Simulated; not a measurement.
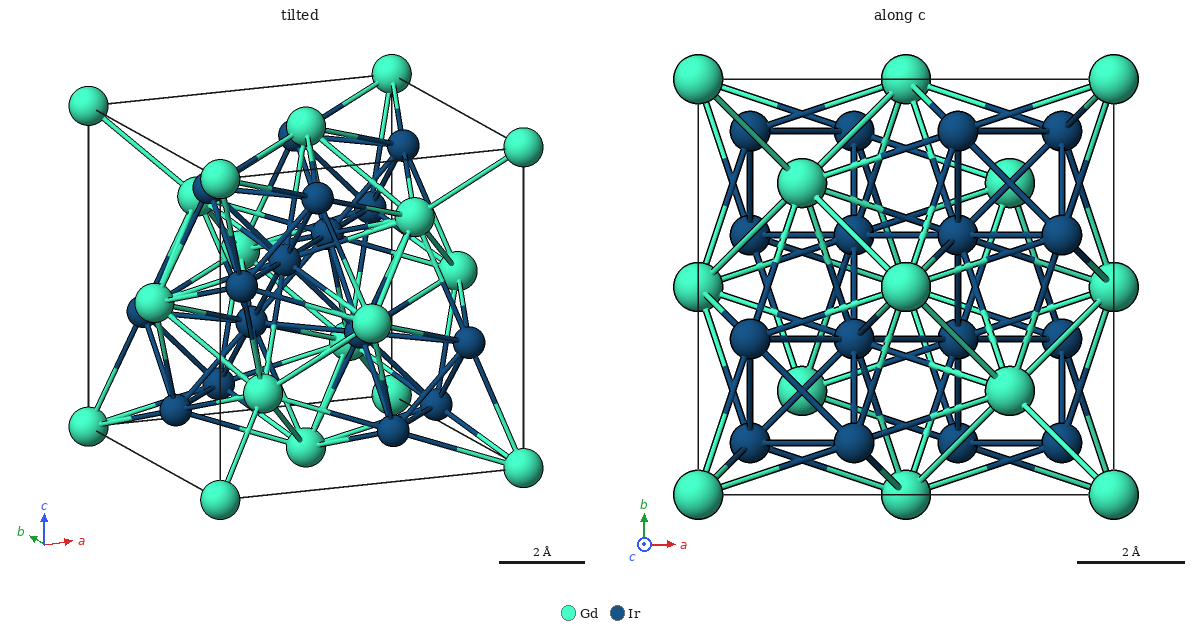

A ball-and-stick picture of a crystal structure, seen slightly off an axis and along the c axis. The conventional unit cell is drawn as a box. Cell: a = 7.81 Å, b = 7.81 Å, c = 7.81 Å, α = 90.00°, β = 90.00°, γ = 90.00°.

Shown is a generated cell, made by putting these elements into a known structure type (the compound may or may not exist in this form), as it stood before any relaxation. The program was used for an electronic-structure calculation on it.

> Give a description of the structure.

Chemical formula GdIr2. It is face-centred cubic, space group Fd-3m (No. 227). It adopts the structure known as cubic Laves phase (C15, MgCu₂ type). One cell contains 8 Gd, 16 Ir, 24 atoms in all. About every Gd there are twelve Ir and four Gd (about 3.2 Å to Ir, 3.4 Å to Gd). The neighbours of Ir are six Gd and six Ir (about 3.2 Å to Gd, 2.8 Å to Ir). The bonds build a three-dimensional framework.

Results below were computed with DFT, PAW plane waves, PBE; the settings were plane waves to 420 eV, k-points about 0.28 Å⁻¹ apart, Fermi-Dirac smearing of 0.1 eV, collinear spins.

> Which atoms carry magnetic moments in this run, and how do they order?

The state reached is ferromagnetic. Sizes: Gd 7.0 μB; net moment 14.0 μB in the run's cell of 6 atoms.

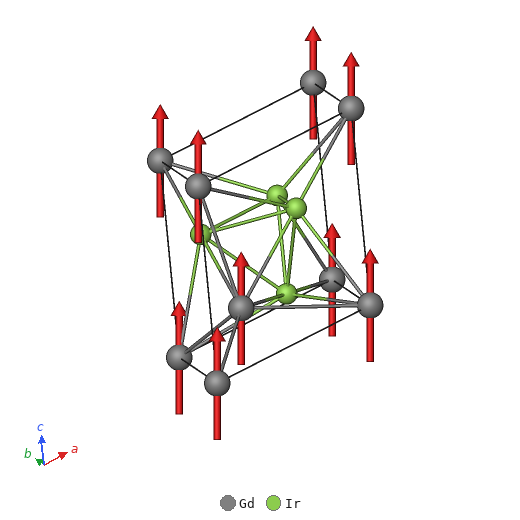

Site moments above 0.25 μB as arrows, small induced ones on non-metal atoms left out (red along the largest or up, blue against, purple across). The run's cell of 6 atoms is drawn, so axes and origin can differ from the first picture.

> Does it come out as a metal, or with a gap?

A metal: bands cross the Fermi level.

> How charged are the atoms, by the Bader scheme?

Gd +1.53 e; Ir -0.76 e.

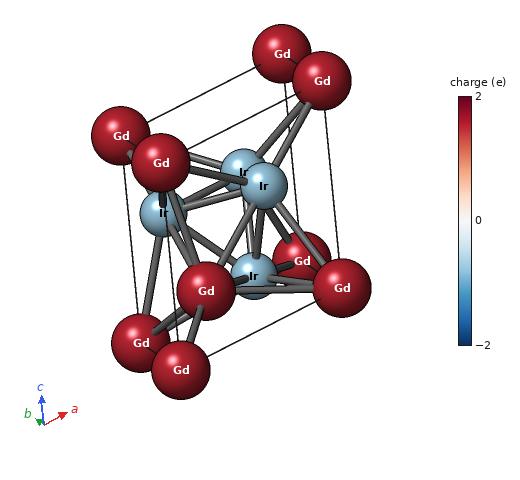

The atoms coloured by those charges. The run's cell of 6 atoms is drawn, so axes and origin can differ from the first picture.

> Has the structure come to rest?

No. All forces vanish to within 0.01 eV/Å. The pressure is -12.2 GPa, so the cell would contract.

Run time: the run behind this (6 atoms in its input) took 55 s of wall time on one thread (processor not recorded). The program was a development build.
